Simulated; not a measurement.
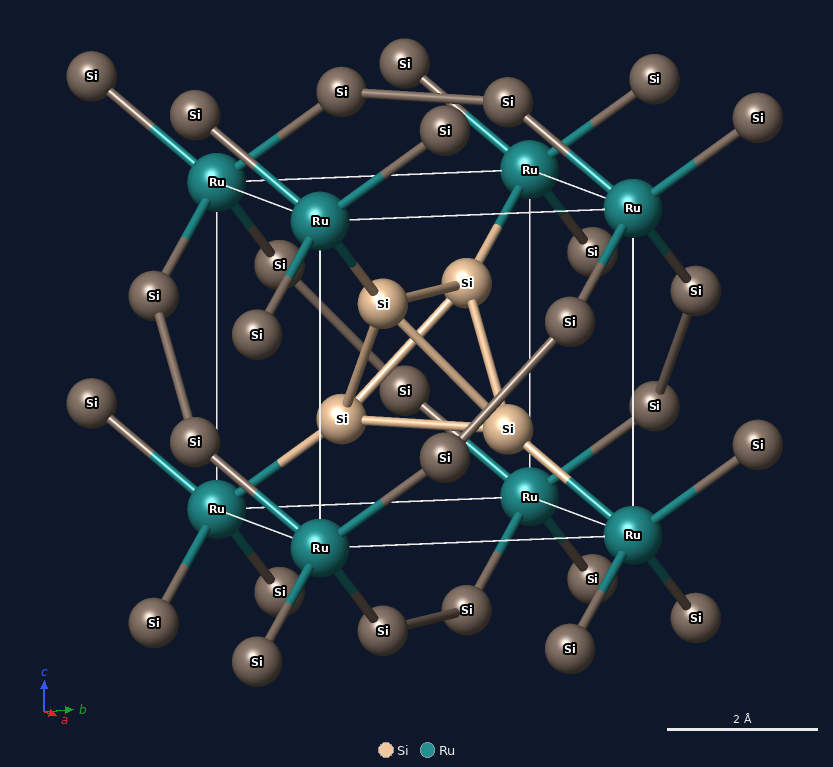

This ball-and-stick model is shown slightly off an axis. The lines enclose the conventional unit cell; boundary atoms appear with their images. The first bonded neighbours in the surrounding cells are also shown, in fainter colours. Cell: a = 4.40 Å, b = 4.40 Å, c = 4.40 Å, α = 90.00°, β = 90.00°, γ = 90.00°.

The model was built from a structure type filled with these elements by a generator (whether the compound takes this form wasn't checked). Earlier steps of the study may have refined or changed the cell and positions. A calculation with the program used it as input.

Question: State composition, symmetry and coordination.

Answer: Composition: Si₄Ru. The atoms follow space group P-43m (No. 215); the Bravais lattice is primitive cubic. In the cell are 4 Si, 1 Ru, which makes 1 formula unit. Si is coordinated by three Si and one Ru (about 2.5 Å to Si, 2.3 Å to Ru). Each Ru is bonded to four Si in a tetrahedral arrangement at about 2.3 Å. The bonds build a three-dimensional framework.

Setup: DFT PBE, scalar-relativistic, plane waves, PAW; an energy cutoff of 420 eV, k-points on an 8×8×8 grid, Gaussian smearing of 0.1 eV, no spin polarisation.

Question: Does it come out as a metal, or with a gap?

Answer: No gap: in this calculation bands cross the Fermi level.

Question: What charge does Bader's analysis assign to each element?

Answer: Si +0.24 e; Ru -0.97 e.

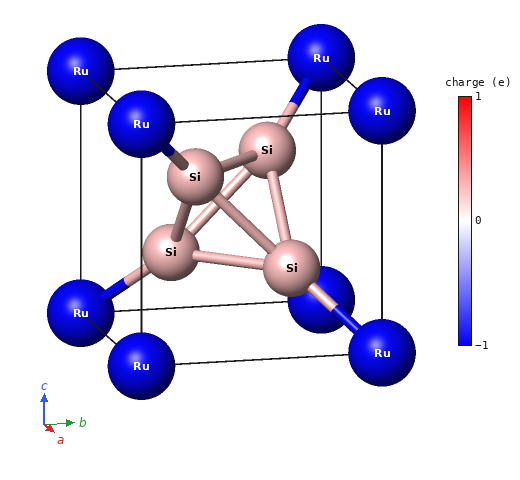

The atoms coloured by those charges. The run's cell of 5 atoms is drawn.

Question: Do the forces and the stress vanish for this geometry?

Answer: Yes. The largest force is 0.02 eV/Å. The pressure is 0.0 GPa, close to zero.

Run time: the PBE single point behind this (5 atoms in its input) took 2.3 min (wall time) on one thread of Intel Xeon Platinum 8259CL (Skylake/Cascade Lake), with a peak memory of 0.45 GiB. The command was `dft run input.yaml --threads 1 --pin off --max-ram 2560MiB --backend cpu --events-out ev --progress --plain --runs-dir out`. The host was shared with other jobs. The program was a development build.
